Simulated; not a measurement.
# Run report: GdB$_{2}$, density-of-states calculation (part 2 of 2)

The same run, continued: GdB$_{2}$ (P6/mmm, 3 atoms in the cell); DFT PBE+U by linear response, scalar-relativistic, plane waves, PAW, spin-polarised; cutoff 420 eV, 8×8×6 k-mesh, Gaussian smearing of 0.05 eV, collinear spins. It belongs to a series of runs on one base structure; here: U by linear-response.

Geometry of the input (Å; fractional positions):
```
3.3061  0.0000  0.0000
-1.6531  2.8632  0.0000
0.0000  0.0000  3.9572
Gd 0.0000  0.0000  0.0000
B  0.3333  0.6667  0.5000
B  0.6667  0.3333  0.5000
```

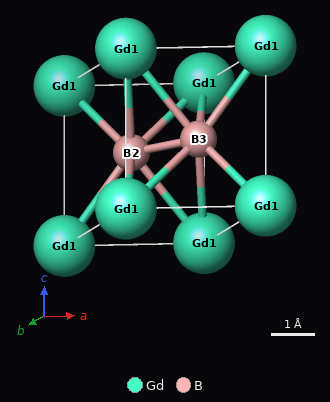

*The structure (ball-and-stick view of the cell of the calculation, seen at an oblique angle; atoms are numbered from 1 in the order of the input).*

**Output, continued**
```
SCF iter   1: F=—  HF=-9644.822369 eV  |F-HF|=—  |Δ(HF+E_count)|=         —  Δρ=2.85e-1 (↑1.28e-1 ↓2.85e-1)  dr2=1.42e1  dr2_m=1.39e1  M=6.836 μB ∫|m|=6.943 μB  β_m=1.00  ethr=5.91e-2  ⟨swp⟩=2.0  Hψ=7489  notcnv=0
preconditioner: auto → none  [metal: Δε(μ)=0.019 eV  Ē_g=11.346 eV  σ=0.050 eV  W_gap=0.21  n_scr=8 (ndim 8)  ℏωp=28.5 eV  f_vac=0.000  D(μ)=3.46/eV (n_scr^D=40)  sad-step TF]
iter 2 solved again at ethr=3.51e-3 eV; its pass at ethr=5.91e-2 eV (dr2=8.42e-1 eV) is discarded
SCF iter   2: F=—  HF=-9641.401359 eV  |F-HF|=—  |Δ(HF+E_count)|=    3.42e0  Δρ=6.59e-2 (↑6.59e-2 ↓5.09e-2)  dr2=8.30e-1  dr2_m=1.05e0  M=7.090 μB ∫|m|=7.136 μB  β_m=1.00  ethr=3.51e-3  ⟨swp⟩=3.5  Hψ=7341  notcnv=0  defer=8
SCF iter   3: F=—  HF=-9642.161664 eV  |F-HF|=—  |Δ(HF+E_count)|=   7.60e-1  Δρ=2.31e-2 (↑9.96e-3 ↓2.31e-2)  dr2=3.78e-1  dr2_m=3.65e-2  M=7.168 μB ∫|m|=7.221 μB  β_m=1.00  ethr=3.46e-3  ⟨swp⟩=4.2  Hψ=4562  notcnv=0  defer=7
SCF iter   4: F=—  HF=-9643.688706 eV  |F-HF|=—  |Δ(HF+E_count)|=    1.53e0  Δρ=1.02e-2 (↑1.02e-2 ↓8.19e-3)  dr2=1.05e-1  dr2_m=8.38e-4  M=7.196 μB ∫|m|=7.257 μB  β_m=0.30  ethr=1.57e-3  ⟨swp⟩=3.7  Hψ=3918  notcnv=0  defer=7
Mixer restart at iter 4: flushing history
spin-set hold released at iteration 4 (site moments contracting): the magnetisation degrees of freedom join the quasi-Newton model from the next iteration; the mixer history was flushed
SCF iter   5: F=—  HF=-9644.599150 eV  |F-HF|=—  |Δ(HF+E_count)|=   9.10e-1  Δρ=3.69e-3 (↑3.69e-3 ↓3.39e-3)  dr2=1.08e-2  dr2_m=7.85e-4  M=7.196 μB ∫|m|=7.249 μB  β_m=0.65  ethr=4.36e-4  ⟨swp⟩=3.6  Hψ=3995  notcnv=0  defer=4
SCF iter   6: F=—  HF=-9645.830374 eV  |F-HF|=—  |Δ(HF+E_count)|=    1.23e0  Δρ=2.76e-2 (↑2.76e-2 ↓1.56e-2)  dr2=9.46e-1  dr2_m=1.60e-2  M=7.145 μB ∫|m|=7.214 μB  β_m=0.46  ethr=4.49e-5  ⟨swp⟩=5.4  Hψ=6409  notcnv=0  defer=7
SCF iter   7: F=—  HF=-9645.494180 eV  |F-HF|=—  |Δ(HF+E_count)|=   3.36e-1  Δρ=1.25e-3 (↑1.12e-3 ↓1.25e-3)  dr2=3.90e-4  dr2_m=3.63e-4  M=7.218 μB ∫|m|=7.273 μB  β_m=0.47  ethr=4.49e-5  ⟨swp⟩=5.2  Hψ=6410  notcnv=0  defer=4
SCF iter   8: F=—  HF=-9645.495536 eV  |F-HF|=—  |Δ(HF+E_count)|=   1.36e-3  Δρ=6.32e-4 (↑6.19e-4 ↓6.32e-4)  dr2=4.90e-5  dr2_m=1.20e-4  M=7.221 μB ∫|m|=7.276 μB  β_m=0.62  ethr=1.62e-6  ⟨swp⟩=3.6  Hψ=3999  notcnv=0  defer=2
SCF iter   9: F=—  HF=-9645.495628 eV  |F-HF|=—  |Δ(HF+E_count)|=   9.19e-5  Δρ=2.60e-4 (↑2.60e-4 ↓1.89e-4)  dr2=4.16e-5  dr2_m=1.39e-5  M=7.226 μB ∫|m|=7.282 μB  β_m=0.63  ethr=2.04e-7  ⟨swp⟩=4.0  Hψ=3376  notcnv=0  defer=1
SCF iter  10: F=—  HF=-9645.495637 eV  |F-HF|=—  |Δ(HF+E_count)|=   9.10e-6  Δρ=9.10e-5 (↑7.63e-5 ↓9.10e-5)  dr2=3.67e-7  dr2_m=2.35e-6  M=7.229 μB ∫|m|=7.285 μB  β_m=0.70  ethr=1.73e-7  ⟨swp⟩=3.3  Hψ=2822  notcnv=0  defer=1
SCF iter  11: F=—  HF=-9645.495645 eV  |F-HF|=—  |Δ(HF+E_count)|=   7.57e-6  Δρ=4.23e-5 (↑4.23e-5 ↓4.17e-5)  dr2=1.52e-7  dr2_m=5.63e-7  M=7.231 μB ∫|m|=7.287 μB  β_m=0.85  ethr=1.53e-9  ⟨swp⟩=5.1  Hψ=4680  notcnv=0
SCF iter  12: F=—  HF=-9645.495648 eV  |F-HF|=—  |Δ(HF+E_count)|=   2.83e-6  Δρ=1.31e-5 (↑1.31e-5 ↓1.07e-5)  dr2=3.90e-8  dr2_m=3.86e-8  M=7.232 μB ∫|m|=7.289 μB  β_m=0.85  ethr=6.33e-10  ⟨swp⟩=4.7  Hψ=4183  notcnv=0
SCF iter  13: F=—  HF=-9645.495648 eV  |F-HF|=—  |Δ(HF+E_count)|=   1.99e-7  Δρ=2.90e-6 (↑1.96e-6 ↓2.90e-6)  dr2=1.12e-9  dr2_m=1.68e-9  M=7.233 μB ∫|m|=7.289 μB  β_m=0.93  ethr=1.63e-10  ⟨swp⟩=4.5  Hψ=3667  notcnv=0
SCF iter  14: F=—  HF=-9645.495648 eV  |F-HF|=—  |Δ(HF+E_count)|=   8.06e-9  Δρ=7.67e-7 (↑7.67e-7 ↓6.89e-7)  dr2=2.76e-10  dr2_m=1.17e-10  M=7.233 μB ∫|m|=7.289 μB  β_m=0.93  ethr=4.67e-12  ⟨swp⟩=4.6  Hψ=4073  notcnv=0
SCF iter  15: F=—  HF=-9645.495648 eV  |F-HF|=—  |Δ(HF+E_count)|=  4.20e-10  Δρ=2.85e-7 (↑1.43e-7 ↓2.85e-7)  dr2=3.47e-11  dr2_m=9.29e-12  M=7.233 μB ∫|m|=7.289 μB  β_m=0.89  ethr=1.15e-12  ⟨swp⟩=4.4  Hψ=3778  notcnv=0
SCF iter  16: F=-9645.495648 eV  HF=-9645.495648 eV  |F-HF|=1.82e-12  |Δ(HF+E_count)|=  2.36e-11  Δρ=5.96e-8 (↑5.96e-8 ↓3.80e-8)  dr2=9.74e-13  dr2_m=5.65e-13  M=7.233 μB ∫|m|=7.289 μB  ethr=1.00e-12  ⟨swp⟩=2.8  Hψ=2656  notcnv=0
SCF 1 converged in 16 iterations: F = -9645.495648 eV  dr2 = 9.74e-13
  greatest PAW one-centre occupation: 0.999 electrons in one spin orbital (limit 2), on the Gd atom at site 0 (counted from 0), in its partial waves of l = 0
LR-U reference ψ shed before the perturbed-orbit SCFs — 0.02 GiB of wavefunction and exchange-operator storage released
NSCF: frozen V_eff on 40 k-points
NSCF: frozen V_eff on 168 k-points
DFPT response loops at q = (0, -0.5, 0) (fractional): preconditioner auto → Kerker (q_TF=auto, 2.533 Å⁻¹) (partly filled bands, converged f_vac=0.000); β = 1.00, the filter's whole step (`scf.mixing.beta` (0.30) is not read by the response loops under this deck's `scf.mixing.preconditioner`; to damp them name `kerker` or `kerker_dos`, under which they read `scf.mixing.beta`, and type it under 1.00, their step now; both keys bind the ground state too); Broyden in place of MSR1
NSCF: frozen V_eff on 168 k-points
DFPT response loops at q = (0, -0.5, -0.5) (fractional): mixed as the last ones told, above
NSCF: frozen V_eff on 40 k-points
DFPT response loops at q = (0, 0, 0) (fractional): mixed as the last ones told, above
NSCF: frozen V_eff on 80 k-points
DFPT response loops at q = (0, 0, -0.5) (fractional): mixed as the last ones told, above
LR-U cycle 1: largest |computed − input| of the U and V asked for = 5.5997 eV
LR-U result after 1 cycle(s), on the 2×2×2 q mesh at shift [0, 0, 0]:
  orbit [0]: n₀ = 7.0623, χ₀ = -0.0716 eV⁻¹, χ = -0.0511 eV⁻¹, U = 5.600 eV (written back: yes)
  q = [0.0000, 0.0000, 0.0000], weight 0.1250: sites [0] shifted on 40 pairs of k-points with 20 bands, 6 passes, the loops' stops and last bands leave some 6.9e-6 eV⁻¹ in χ
  q = [0.0000, 0.0000, -0.5000], weight 0.1250: sites [0] shifted on 40 pairs of k-points with 20 bands, 7 passes, the loops' stops and last bands leave some 6.5e-6 eV⁻¹ in χ
  q = [0.0000, -0.5000, 0.0000], weight 0.3750: sites [0] shifted on 84 pairs of k-points with 20 bands, 6 passes, the loops' stops and last bands leave some 7.2e-6 eV⁻¹ in χ
  q = [0.0000, -0.5000, -0.5000], weight 0.3750: sites [0] shifted on 84 pairs of k-points with 20 bands, 6 passes, the loops' stops and last bands leave some 7.0e-6 eV⁻¹ in χ
SCF iter   1: F=—  HF=-9644.039067 eV  |F-HF|=—  |Δ(HF+E_count)|=         —  Δρ=2.87e-1 (↑1.99e-1 ↓2.87e-1)  dr2=5.78e0  dr2_m=2.00e1  M=7.404 μB ∫|m|=7.491 μB  β_m=1.00  ethr=3.10e-3  ⟨swp⟩=5.8  Hψ=7191  notcnv=0
preconditioner: auto → none  [metal: Δε(μ)=0.030 eV  Ē_g=13.297 eV  σ=0.050 eV  W_gap=0.33  n_scr=8 (ndim 8)  ℏωp=28.5 eV  f_vac=0.000  D(μ)=1.49/eV (n_scr^D=8)  sad-step TF]
SCF iter   2: F=—  HF=-9639.711463 eV  |F-HF|=—  |Δ(HF+E_count)|=    4.33e0  Δρ=5.24e-2 (↑2.21e-2 ↓5.24e-2)  dr2=2.22e0  dr2_m=2.34e-1  M=7.263 μB ∫|m|=7.387 μB  β_m=1.00  ethr=3.10e-3  ⟨swp⟩=3.0  Hψ=4209  notcnv=0  defer=94
SCF iter   3: F=—  HF=-9641.745198 eV  |F-HF|=—  |Δ(HF+E_count)|=    2.03e0  Δρ=9.96e-3 (↑6.70e-3 ↓9.96e-3)  dr2=1.01e-1  dr2_m=3.30e-3  M=7.277 μB ∫|m|=7.392 μB  β_m=1.00  ethr=3.10e-3  ⟨swp⟩=3.3  Hψ=3592  notcnv=0  defer=97
SCF iter   4: F=—  HF=-9643.546272 eV  |F-HF|=—  |Δ(HF+E_count)|=    1.80e0  Δρ=4.45e-3 (↑4.45e-3 ↓4.01e-3)  dr2=1.52e-2  dr2_m=1.36e-3  M=7.267 μB ∫|m|=7.380 μB  β_m=0.30  ethr=4.20e-4  ⟨swp⟩=2.7  Hψ=4088  notcnv=0  defer=117
SCF iter   5: F=—  HF=-9644.448875 eV  |F-HF|=—  |Δ(HF+E_count)|=   9.03e-1  Δρ=3.20e-3 (↑3.20e-3 ↓2.94e-3)  dr2=1.67e-3  dr2_m=3.04e-3  M=7.261 μB ∫|m|=7.370 μB  β_m=0.30  ethr=6.35e-5  ⟨swp⟩=3.3  Hψ=3581  notcnv=0  defer=117
Mixer restart at iter 5: flushing history
spin-set hold released at iteration 5 (site moments contracting): the magnetisation degrees of freedom join the quasi-Newton model from the next iteration; the mixer history was flushed
SCF iter   6: F=—  HF=-9644.879734 eV  |F-HF|=—  |Δ(HF+E_count)|=   4.31e-1  Δρ=3.56e-3 (↑1.61e-3 ↓3.56e-3)  dr2=1.17e-3  dr2_m=2.14e-3  M=7.261 μB ∫|m|=7.368 μB  β_m=0.65  ethr=6.95e-6  ⟨swp⟩=2.3  Hψ=3027  notcnv=0  defer=117
SCF iter   7: F=—  HF=-9645.323807 eV  |F-HF|=—  |Δ(HF+E_count)|=   4.44e-1  Δρ=6.32e-3 (↑6.32e-3 ↓2.19e-3)  dr2=3.96e-2  dr2_m=2.32e-3  M=7.261 μB ∫|m|=7.354 μB  β_m=0.50  ethr=4.86e-6  ⟨swp⟩=4.2  Hψ=4994  notcnv=0  defer=118
SCF iter   8: F=—  HF=-9645.307053 eV  |F-HF|=—  |Δ(HF+E_count)|=   1.68e-2  Δρ=1.17e-3 (↑1.17e-3 ↓1.00e-3)  dr2=2.15e-4  dr2_m=3.85e-4  M=7.259 μB ∫|m|=7.358 μB  β_m=0.56  ethr=4.86e-6  ⟨swp⟩=3.4  Hψ=4119  notcnv=0  defer=115
SCF iter   9: F=—  HF=-9645.307179 eV  |F-HF|=—  |Δ(HF+E_count)|=   1.25e-4  Δρ=5.03e-4 (↑4.50e-4 ↓5.03e-4)  dr2=2.86e-5  dr2_m=7.53e-5  M=7.258 μB ∫|m|=7.358 μB  β_m=0.66  ethr=8.97e-7  ⟨swp⟩=2.3  Hψ=2786  notcnv=0  defer=109
SCF iter  10: F=—  HF=-9645.307246 eV  |F-HF|=—  |Δ(HF+E_count)|=   6.74e-5  Δρ=1.61e-4 (↑1.61e-4 ↓1.19e-4)  dr2=1.82e-5  dr2_m=5.11e-6  M=7.258 μB ∫|m|=7.358 μB  β_m=0.61  ethr=1.19e-7  ⟨swp⟩=2.1  Hψ=2537  notcnv=0  defer=109
SCF iter  11: F=-9645.307242 eV  HF=-9645.307242 eV  |F-HF|=7.89e-8  |Δ(HF+E_count)|=   3.67e-6  Δρ=1.48e-5 (↑1.13e-5 ↓1.48e-5)  dr2=5.57e-9  dr2_m=5.67e-8  M=7.258 μB ∫|m|=7.358 μB  ethr=4.17e-10  ⟨swp⟩=12.7  Hψ=13529  notcnv=0
SCF 2 converged in 11 iterations: F = -9645.307242 eV  dr2 = 5.57e-9
SCF converged after 11 iterations
Magnetization: 7.2581 μB (15.6291 up, 8.3709 down)
Absolute magnetization: 7.3583 μB (∫|ρ↑−ρ↓|, with the PAW one-centre terms)
Spin contamination: 0.0224 ħ² per cell (⟨S²⟩ above its minimum at these occupations)
Per-site moments (μB) at R_I (Å): [(7.048055049535975, 1.1340576146151886), (-0.017544761637296083, 0.7873744318500091), (-0.017544761637296256, 0.7873744318500091)]
Free energy (F): -9645.307242 eV
Harris-Foulkes:  -9645.307242 eV  (|F-HF|=7.89e-8)
Internal energy: -9645.306471 eV  (E = F + TS)
E sigma→0 (E₀):  -9645.306856 eV
Entropy (-TS):   -0.000772 eV (-0.257 meV/atom)
Fermi energy:    14.175867 eV
--- Per-component energies (eV) ---
  E_band       = 53.806914
  E_kinetic    = 504.026540
  E_local      = -1927.665217  (includes V_loc(G=0)·N_el)
  E_nonlocal   = 304.923003
  E_hartree    = 815.117365
  E_xc         = -300.556326
  E_vxc        = -333.253610  (∫ρ·V_xc dr)
  E_hubbard    = 0.112040  (on-site DFT+U / exact-exchange correction)
  E_vhub       = -19.415669  (the Hubbard potential's part of the band-sum identity)
  E_paw        = -6603.252621  (= ΣΔE_a)
  E_vpaw       = -105.040261  (= ΣTr[D̂ρ^β])
  E_aug_tail   = -0.000005  (compensation charges beyond the density's cutoff)
  E_ewald      = -2438.011249
  E_smearing   = -0.000772  (= −TS)
  E_closure    = 0.000000  (closes the sum)
  Σ components = -9645.307242   (vs F -9645.307242, Δ=0.00e0)
--- Forces (eV/Å), atoms counted from 1 ---
  atom   1  Gd    -0.00000000    -0.00000000     0.00000000
  atom   2  B     -0.00000000    -0.00000000     0.00000000
  atom   3  B      0.00000000     0.00000000     0.00000000
  max |Σ_I F_I| component: 3.70e-17 eV/Å
--- Stress (GPa, compression-positive) ---
        0.042231       0.000000      -0.000000
        0.000000       0.042231       0.000000
       -0.000000       0.000000       0.089316
  P = ⅓ Tr σ = 0.0579 GPa (0.579 kbar)
--- Band table (eV; the first three rows and the last of 80) ---
  k-point 0 ↑: bands = ["-29.9024", "-7.3789", "-6.7931", "-6.7931", "3.5270", "7.5097", "7.6262", "7.6965", "7.6965", "7.7430", "7.7430", "7.8346", "12.8815", "13.1320", "13.4447", "13.4447", "19.0539", "19.0539", "19.6672", "19.7843"]
  k-point 1 ↑: bands = ["-29.9003", "-7.4600", "-6.7889", "-6.7889", "3.8855", "7.5111", "7.6187", "7.6855", "7.6855", "7.7521", "7.7521", "7.8346", "11.3683", "13.6654", "13.6654", "14.5163", "18.3451", "18.3451", "18.4912", "18.4912"]
  k-point 2 ↑: bands = ["-29.8962", "-7.6155", "-6.7805", "-6.7805", "4.7428", "7.5139", "7.6151", "7.6640", "7.6640", "7.7708", "7.7708", "7.8347", "9.7917", "14.2567", "14.2567", "15.8498", "17.2184", "17.2184", "17.3256", "17.3256"]
  k-point 39 ↓: bands = ["-26.6247", "-5.6181", "-5.2245", "-5.0997", "6.8212", "7.9065", "11.2983", "13.6131", "14.1675", "18.2759", "18.3996", "18.4281", "18.4592", "18.5732", "18.6262", "18.6960", "20.6168", "21.9730", "22.0899", "22.7113"]
Occupation matrices written to [file]
--- Löwdin populations: 3 sites ---
  site symbol       q [e]    m [muB]
     0     Gd     17.4192     7.2856
     1      B      3.2795    -0.0130
     2      B      3.2795    -0.0130
  spilling = 0.000905 (of n_electrons = 24.000000)
--- Occupation matrices: 1 shell (run DFT+U table (all-electron-ortho-atomic); ε = 9.07e-4) ---
  Gd0 f_4F: site group D6h (6/mmm)
  Gd0 f_4F up     Tr n = 6.9872  λ = 0.998 0.998 0.998 0.998 0.998 0.999 0.999  [7× z3 0.14 E1u(0.29)]
  Gd0 f_4F dn     Tr n = 0.0274  λ = 0.002 0.002 0.003 0.004 0.004 0.006 0.006  [2× x(x2-3y2) 0.50 B1u(0.50) | 3× z3 0.33 E1u(0.67) | 2× z(x2-y2) 0.50 E2u(1.00)]
  Tr n, λ and their labels are of the run-group-symmetrised matrices; stabiliser: 24 of 48 elements of G0×{1,Θ} (closed), max defect 3.0e-15 at τ = 1.9e-4
```

**Results in brief**

| quantity | value |
| --- | --- |
| outcome | converged |
| space group (tolerance 0.01 Å) | P6/mmm (191) |
| electrons treated | 24 |
| free energy | −9645.3072 eV |
| Fermi energy | 14.176 eV |
| gap on the k-point mesh | none (metallic) |
| net moment of the cell | 7.26 μB |
| integrated absolute moment | 7.36 μB |
| pressure | 0.06 GPa |
| largest force (length of the vector) | under 0.001 eV/Å |
| hardware | 4 threads of Arm Neoverse N1, 24 GiB of memory available, shared host |
| wall time | 33 s (CPU time 2 min) |
| peak memory | 0.59 GiB |

**Notes**

The program warns: the SCF threshold is looser than advised for the printed stress. DFT+U on an f shell has many self-consistent states, and spin–orbit coupling is left out here.
